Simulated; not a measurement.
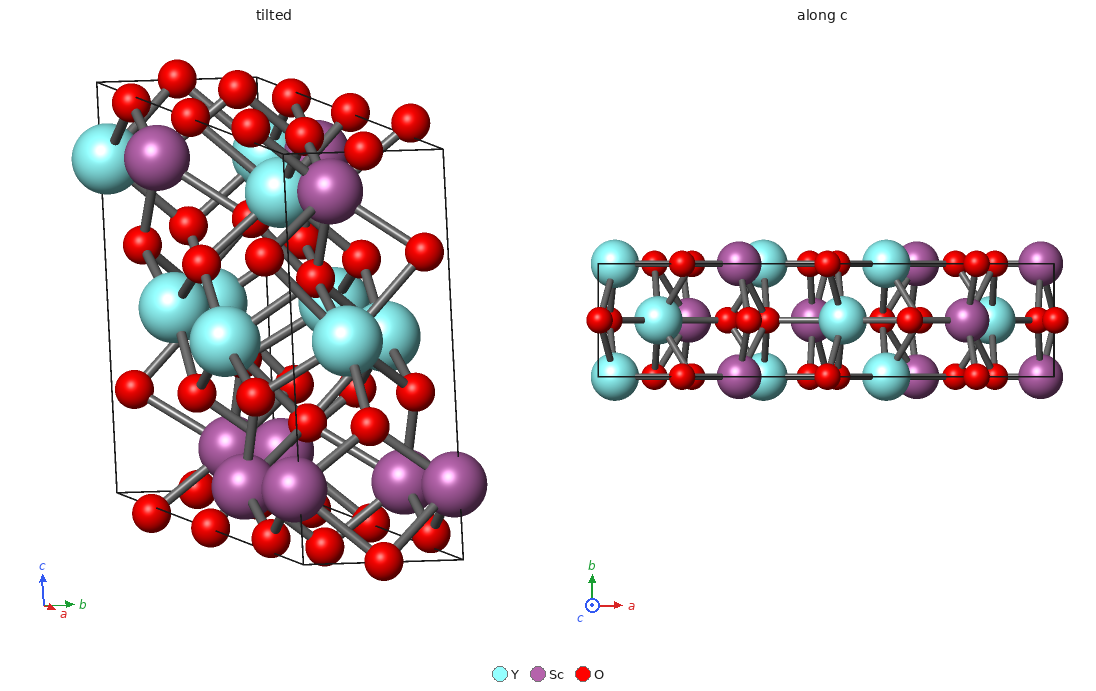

Ball-and-stick drawing of the structure, looking slightly off an axis and along the c axis. One conventional unit cell is framed, with atoms on its boundary repeated.

YScO₃, space group Cm (No. 8), a = 13.701 Å, b = 3.337 Å, c = 8.268 Å, α = 90.00°, β = 100.37°, γ = 90.00°. The cell started as a structure type filled with these elements by a generator (whether the compound takes this form wasn't checked). Earlier steps of the study, as a rule a relaxation of our own, may have changed the cell and positions, so they can lie some per cent off the listed ones. The program was used for an electronic-structure calculation on it.

This one geometry was computed with an electronic-structure code (DFT, plane waves, PAW) at five levels of theory: PBE0, HSE06, PBE with spin-orbit coupling, PBE and r2SCAN. It was relaxed beforehand with r2SCAN.

**Which level gives the highest pressure at this volume, and what does that say about its equilibrium volume?**

Highest: PBE with spin-orbit coupling (2.9 GPa) and PBE (2.9 GPa), which points to the largest equilibrium volume. Lowest, with the smallest volume: PBE0 (-1.0 GPa) and HSE06 (-1.0 GPa). Levels within 0.5 GPa of each other can't be told apart.

**How does the band gap change with the level of theory?**

PBE with spin-orbit coupling: a gap of 3.69 eV, indirect; PBE: a gap of 3.69 eV, indirect; r2SCAN: a gap of 4.19 eV, indirect; HSE06: a gap of 5.29 eV, indirect; PBE0: a gap of 6.04 eV, indirect.

**Collect the results in a table.**

| level | cutoff (eV) | k-mesh of the run's cell | gap (eV) | pressure (GPa) |
| --- | --- | --- | --- | --- |
| PBE0 | 420 | 4×4×2 | 6.04 | -1.0 |
| HSE06 | 420 | 4×4×2 | 5.29 | -1.0 |
| PBE with spin-orbit coupling | 420 | 8×8×4 | 3.69 | 2.9 |
| PBE | 420 | 8×8×4 | 3.69 | 2.9 |
| r2SCAN | 500 | 8×8×4 | 4.19 | 0.0 |

Gaps are taken on the k-mesh, the band path or extra points of each run.

Time and hardware: 5 timed runs behind this (inputs of 15 atoms) took 9.1 s to 1.8 min of wall time each (median 27 s), on one NVIDIA H100 GPU, with 2 threads of AMD EPYC 7R13 (Zen 3). Of these: PBE band structure, 9.1 s; r2SCAN single point, 20 s; HSE06 single point, 93 s; PBE0 single point, 1.8 min. This isn't a like-for-like benchmark. The hosts were shared, so the times are rough. The program was a development build.
